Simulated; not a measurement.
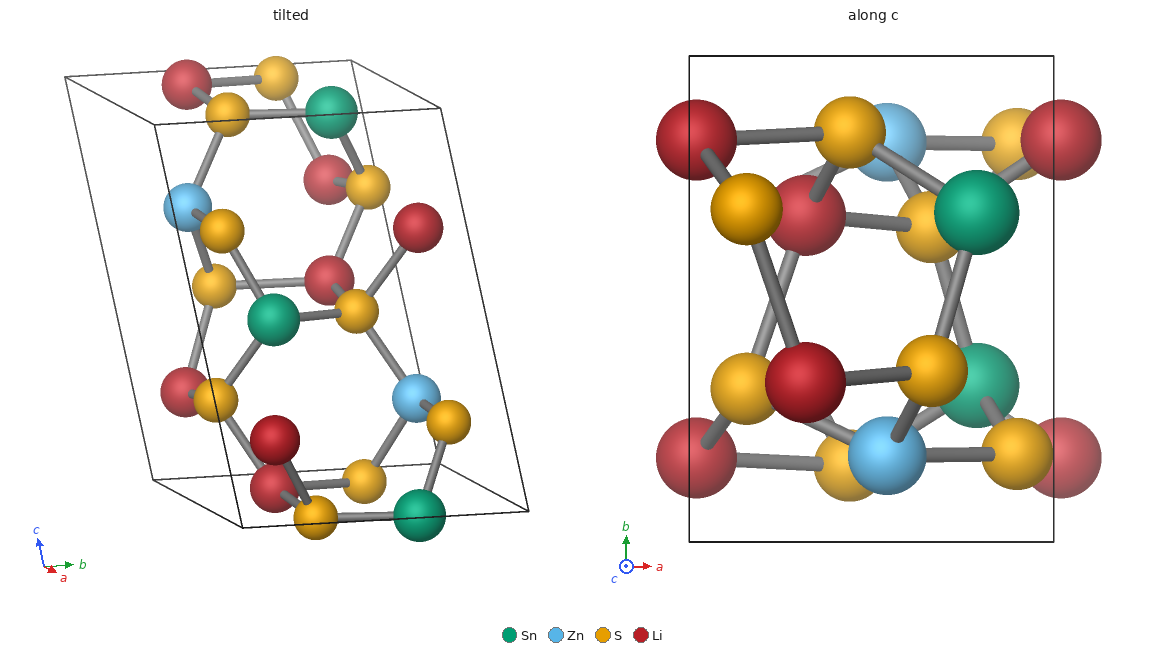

We look at a ball-and-stick model of the crystal slightly off an axis and along the c axis. The frame is the conventional unit cell; atoms at its boundary are shown with their periodic copies. Cell: a = 6.32 Å, b = 6.63 Å, c = 10.10 Å, α = 90.00°, β = 128.00°, γ = 90.00°.

The picture shows a generated cell, made by putting these elements into a known structure type (the compound may or may not exist in this form); the geometry isn't optimised. The program was used for an electronic-structure calculation on it.

> State composition, symmetry and coordination.

The compound is Li$_{2}$ZnSnS$_{4}$. Space group: Pc (No. 7). Lattice: primitive monoclinic. The cell holds 16 atoms (4 Li, 2 Zn, 2 Sn, 8 S), Z = 2. The neighbours of Sn are four S in a tetrahedral arrangement at about 2.3 Å. Each Zn atom is coordinated by four S in a tetrahedral arrangement at about 2.3 Å. About every S there are two Li, one Sn and one Zn in a distorted tetrahedral arrangement (about 2.3 to 2.6 Å to Li, 2.3 Å to Sn, 2.3 Å to Zn). About every Li there are four S in a distorted tetrahedral arrangement at about 2.3 to 2.6 Å. The bonds build a three-dimensional framework.

Results below were computed with DFT, PAW plane waves, r2SCAN; the settings were 500 eV cutoff, k-points about 0.25 Å⁻¹ apart, Fermi-Dirac smearing of 0.052 eV, no spin polarisation.

> Is it conducting or gapped at this level?

An insulator at this level, with a gap of 3.47 eV on the k-mesh.

> How are the electrons shared out in a Bader analysis?

Li +0.89 e; Zn +0.98 e; Sn +1.73 e; S -1.14 to -1.11 e.

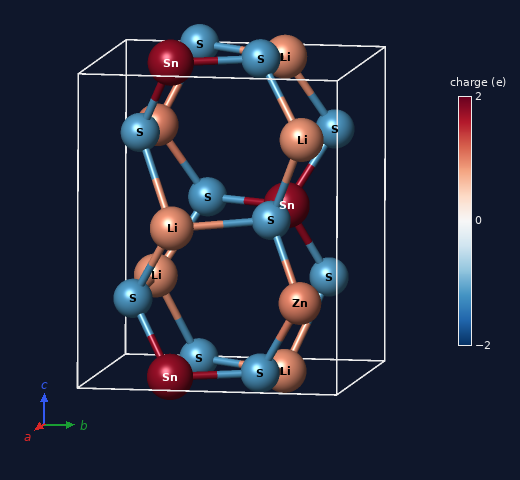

The atoms coloured by those charges. The run's cell of 16 atoms is drawn, so axes and origin can differ from the first picture.

> Is this an equilibrium geometry for the method given?

No. The largest force is 2.38 eV/Å, on S. The pressure is 5.8 GPa, so the cell would expand.

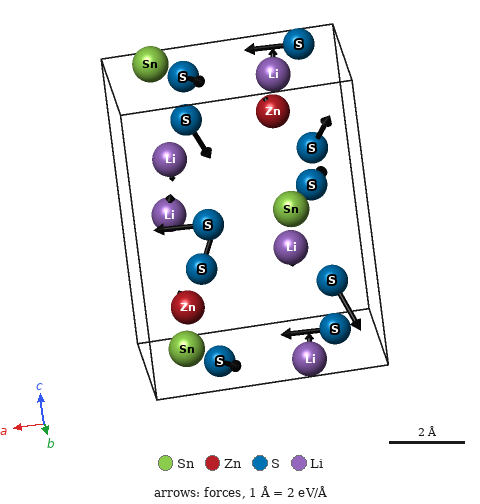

The forces as arrows. The run's cell of 16 atoms is drawn, so axes and origin can differ from the first picture.

The run behind this (16 atoms in its input) took 7.6 min (wall time) on one thread (processor not recorded). The program was a development build.
